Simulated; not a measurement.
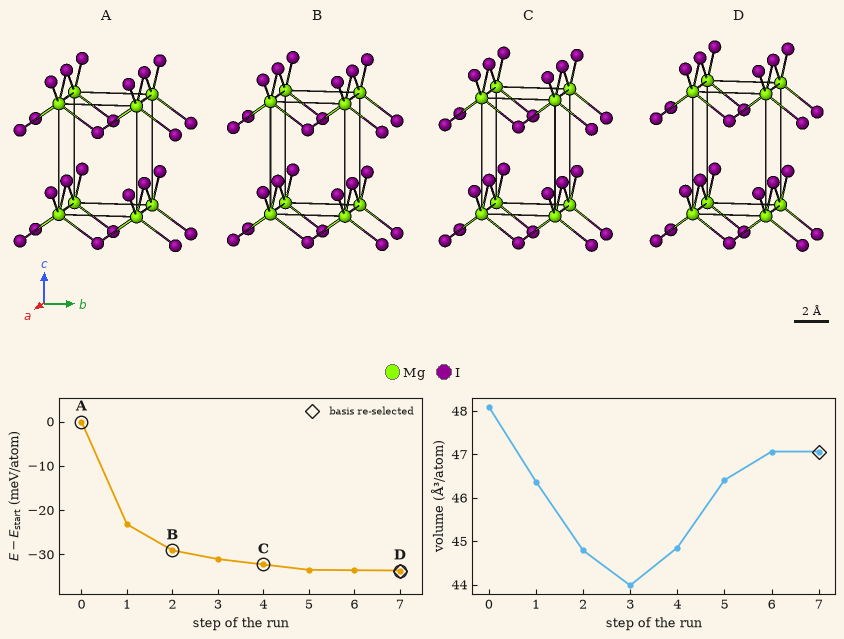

Frames of a relaxation of solid MgI$_{2}$ (a generated structure, set up in P-4m2), marked on the history of the run. A ball-and-stick model of the cell of the calculation, seen slightly off an axis.

Theory: DFT PBE, scalar-relativistic, plane waves, PAW. Settings: plane-wave cutoff 420 eV; k-point mesh 6 × 6 × 4; occupations gaussian; smearing width 0.02 eV; no spin polarisation; cell and atoms relaxed; force threshold 0.01 eV/Å; at most 80 steps.

**Describe the path.**

The largest moves relative to the cell, 0.14 Å, are those of I atoms. Mg stays in place. Cell: a = b 4.673 → 4.401 Å (−5.8 %), c 6.608 → 7.289 Å (+10.3 %). Volume −2.1 %. Among the contacts that change: I–Mg 2.862 → 2.769 Å. Among the angles between lasting bonds that change: I–Mg–I 109.5° → 105.2°, Mg–I–Mg 109.5° → 105.2°, I–Mg–I 109.5° → 111.6°. The space group stays P-4m2 (No. 115). The energy falls by 33.6 meV per atom in 6 accepted moves (7 points after the start). The largest force component goes from 0.34 to 0.00079 eV/Å. The pressure goes from −1.55 to 0.02 GPa. At 1 point the geometry stayed and the basis and grid were re-selected for the new cell (energy shift of 0.1 meV per atom at most each time). From step 0 to 2: I atoms move most (0.05 Å), volume −6.9 %, energy −29.1 meV per atom. From step 2 to 4: volume +0.1 %, energy −3.2 meV per atom. From step 4 to 7: I atoms move most (0.08 Å), volume +4.9 %, energy −1.4 meV per atom.

```
step  E − E(0), meV/atom  largest force component, eV/Å  pressure, GPa  volume, Å³/atom                      note
   0                0.00                         0.3430          -1.55           48.098                          
   1              -23.18                         0.0303          -0.29           46.373                          
   2              -29.08                         0.0671           0.13           44.788                          
   3              -31.04                         0.0079           0.15           43.982                          
   4              -32.26                         0.0121           0.06           44.852                          
   5              -33.47                         0.0091           0.07           46.407                          
   6              -33.56                         0.0009           0.01           47.064                          
   7              -33.62                         0.0008           0.02           47.064  same geometry, new basis
```

Run time: the PBE cell relaxation behind this (3 atoms in its input) needed 1.7 min on one thread of Arm Neoverse V1, with a peak memory of 0.39 GiB. Launch command: `dft run input.yaml --threads 1 --pin off --max-ram 2048MiB --backend cpu --events-out ev --progress --plain --runs-dir out`. The host was shared, so the time is rough. The program was a development build.
